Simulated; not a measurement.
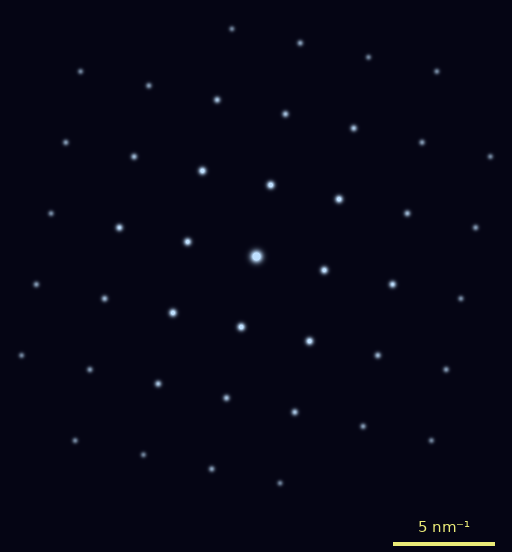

Computed electron diffraction pattern, 200 kV, single scattering only, B = 0.5 Å².

It belongs to HfC, space group P-6m2 (No. 187), a = 3.204 Å, c = 2.884 Å (hexagonal axes). Structure: the end point of a relaxation with DFT PBEsol, scalar-relativistic, plane waves, PAW; the starting structure was generated, so it need not be a known form of this composition.

```
Hf C
1.0
     3.20430    0.00000    0.00000
    -1.60215    2.77500    0.00000
     0.00000    0.00000    2.88394
Hf C
1 1
Direct
  0.00000 0.00000 0.00000
  0.66667 0.33333 0.50000
```

### Determine the zone axis from the geometry of the pattern.

The spots form a rectangular net whose two shortest vectors correspond to d = 2.88 Å and 2.78 Å, 90.0° apart. They index as 0 0 1 and 0 1 0, so the zone axis is ±[100] (or an equivalent direction of <100>).

### List the strongest reflections.

Strongest reflections with d > 0.85 Å, one of each family (|F|² from tabulated Gaussian fits of the electron scattering factors, times a small damping for the curvature of the Ewald sphere):

```json
{"hkl": "0 1 0", "d (Å)": "2.775", "I (strongest = 100)": "100"}
{"hkl": "0 1 1", "d (Å)": "2.000", "I (strongest = 100)": "88"}
{"hkl": "0 0 1", "d (Å)": "2.884", "I (strongest = 100)": "78"}
{"hkl": "0 0 2", "d (Å)": "1.442", "I (strongest = 100)": "52"}
{"hkl": "0 2 1", "d (Å)": "1.250", "I (strongest = 100)": "32"}
{"hkl": "0 2 0", "d (Å)": "1.388", "I (strongest = 100)": "29"}
```

Run time: the PBEsol elastic-constant run behind this (2 atoms in its input) needed 96 s of wall time on 4 threads (processor not recorded). Command: `dft run input.yaml --threads 4 --pin off --max-ram 4096MiB --backend cpu --events-out ev --progress --plain --runs-dir out`. The program was a development build.
